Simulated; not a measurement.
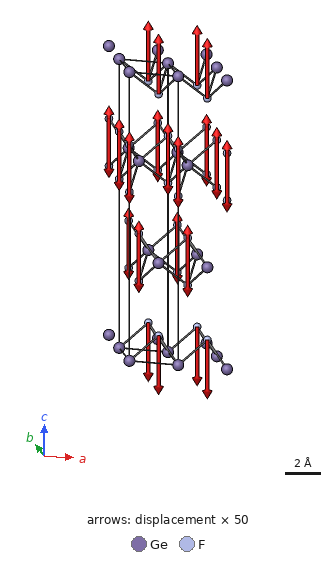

This is a relaxation of a crystal of GeF2 (built on the 3R molybdenite_160 type) (coarse preliminary run). The starting structure is drawn; red arrows show the displacements (the part carried along by the change of the cell is left out), 50 times their true length.

Style: ball-and-stick. Shown: the conventional cell (3 times the calculation's cell), repeated 2 × 2 × 1 with one cell outlined, slightly off an axis. Lengths and directions refer to the drawn axes.

Case: 3R molybdenite type (R3m, No. 160).

All numbers below come from an electronic-structure code, DFT PBE, scalar-relativistic, plane waves, PAW. (plane-wave cutoff 420 eV; k-point mesh 6 × 6 × 6; occupations gaussian; smearing width 0.1 eV; no spin polarisation; cell and atoms relaxed; force threshold 0.04 eV/Å; at most 70 steps)

Atoms of which element are displaced furthest, and by how much?

Fluorine: up to 0.073 Å, against 0.001 Å for germanium.

What did the optimiser do to the structure, and how much energy did it gain?

An F atom moves most relative to the cell: 0.073 Å along +c. By element the largest moves are F 0.073 Å, Ge 0.001 Å. The drawn cell changes as follows: a = b 3.012 → 3.373 Å (+12.0 %), c 17.494 → 16.029 Å (−8.4 %); the volume changes by +14.9 %. Some distances before and after: F–Ge 2.252 → 2.306 Å. The space group stays R3m (No. 160). The energy falls by 0.462 eV per cell of the calculation in 8 accepted moves (10 points after the start). Largest force component: 0.37 eV/Å at the start, 0.0056 eV/Å at the end. The pressure goes from 5.64 to 0.09 GPa. At 2 points the geometry stayed and the basis and grid were re-selected for the new cell (energy shift of 76.2 meV per cell of the calculation at most each time). Cost: 17 s on 1 thread of Intel(R) Xeon(R) 6975P-C (Granite Rapids), on a shared host, peak memory 0.38 GiB.
